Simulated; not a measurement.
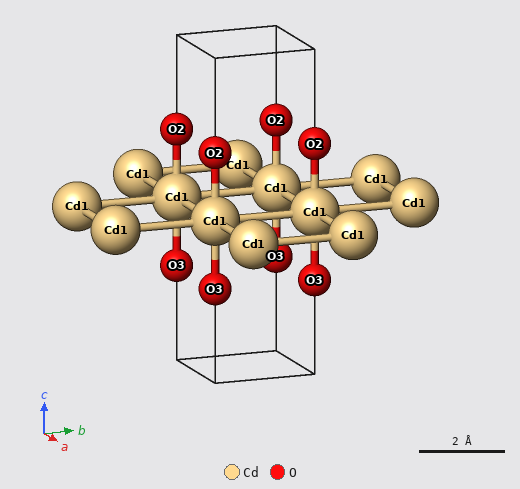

Starting structure of solid CdO$_{2}$ (a generated structure, set up in P4/mmm) (coarse preliminary run). Style: ball-and-stick. Shown: the cell of the calculation, slightly off an axis.

Computed with DFT PBE, scalar-relativistic, plane waves, PAW.

Input file:
```yaml
crystal:
  lattice:
    - [2.52805727, 0.0, 0.0]
    - [0.0, 2.52805727, 0.0]
    - [0.0, 0.0, 7.92511844]
  atoms:
    - { symbol: Cd, position: [0.0, 0.0, 0.5] }
    - { symbol: O, position: [0.0, 0.0, 0.70956065], spin: 1.0 }
    - { symbol: O, position: [0.0, 0.0, 0.29043935], spin: 1.0 }
basis:
  ecutwfc: 420
kpoints:
  mp_grid: { grid: [6, 6, 2] }
hamiltonian:
  xc: pbe
scf:
  occupations: { method: gaussian, width: 0.1 }
  lower_state_search: "off"
output:
  forces: true
  stress: true
  eigenvalues: true
  populations: true
magnetization:
  spin_polarized: true
relax:
  adjacent_minimum: "off"
  f_tol: 0.04
  max_steps: 70
  cell: { stress_tol: 0.4 }
```

Launched with:
```bash
dft run input.yaml --threads 1 --pin off --max-ram 2048MiB --backend cpu --events-out ev --progress --plain --runs-dir out
```

### What does the optimiser find from here?

The largest moves relative to the cell, 0.45 Å, are those of O2 and O3. O3 goes along −c. Cd stays in place. Cell: a = b 2.528 → 3.056 Å (+20.9 %), c 7.925 → 7.284 Å (−8.1 %). Volume +34.3 %. Some distances before and after: Cd1–Cd1 2.528 → 3.056 Å, Cd1–O2 1.661 → 1.981 Å. The space group stays P4/mmm (No. 123). Over 11 accepted moves (14 points after the start) the energy falls by 1352 meV per atom. Largest force component: 12 eV/Å at the start, 0.0031 eV/Å at the end. Pressure: 57.00 GPa at the start and 0.20 GPa at the end. The SCF was repeated 3 times at an unchanged geometry on a basis and grid sized afresh for the cell, which shifted the energy by 41.2 meV per atom at most.

Final geometry:

```xyz
3
Lattice="3.0564 0.0000 0.0000 0.0000 3.0564 0.0000 0.0000 0.0000 7.2842" Properties=species:S:1:pos:R:3 pbc="T T T"
Cd    0.0000    0.0000    3.6421
O     0.0000    0.0000    5.6231
O     0.0000    0.0000    1.6611
```

After the run, drawn alike:

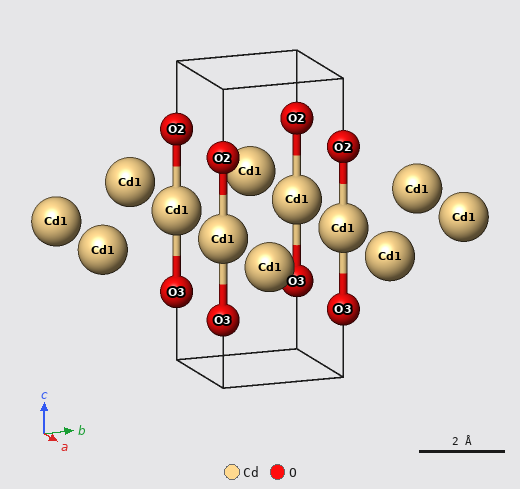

Limits of the set-up: the k-point mesh is coarse for a cell with partly filled bands.

Cost: the PBE cell relaxation behind this (3 atoms in its input) took 54 s of wall time on one thread of Arm Neoverse V1, with a peak memory of 0.34 GiB. The host was shared, and the program was a development build.
